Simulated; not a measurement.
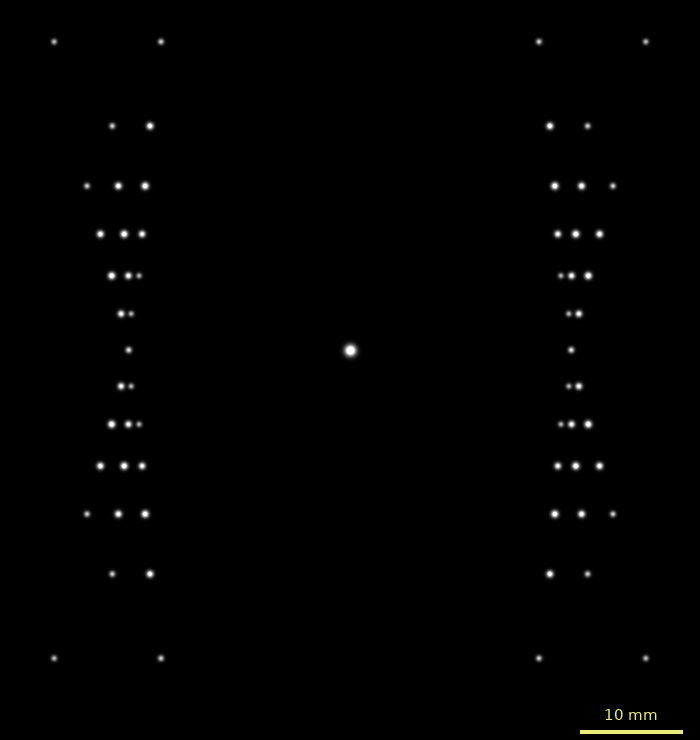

Simulated X-ray rotation photograph: Fe Kα radiation (λ = 1.9373 Å), cylindrical film of radius 30.0 mm unrolled, rotation axis vertical and normal to the beam, kinematic intensities without Lorentz or polarisation factors, the film spanning ±63° about the beam; spots down to d = 1.76 Å.

> What lattice repeat along the rotation axis do the layer lines give?

The first layer line lies 3.6 mm from the equator, so tan ν = 0.119, sin ν = 0.119 and the period is λ/sin ν = 16.34 Å. Further lines follow at 7.3, 11.4, 16.2, 22.1, 30.4 mm.

The crystal is HfN, space group P6_3/mmc (No. 194), a = 3.19 Å, c = 16.02 Å (hexagonal axes). Structure: coordinates from a relaxation with DFT PBE, scalar-relativistic, plane waves, PAW; the starting structure was generated, so it need not be a known form of this composition.

> About which axis was it rotated?

About [101] (or an equivalent direction), whose length in the conventional cell is 16.335 Å. The period alone comes close to that of [001], [211] as well.

Run time: the PBE cell relaxation behind this (12 atoms in its input) took 7 min (wall time) on one thread of Arm Neoverse V1, with a peak memory of 0.72 GiB. The host was shared, so the time is rough. The program was a development build.
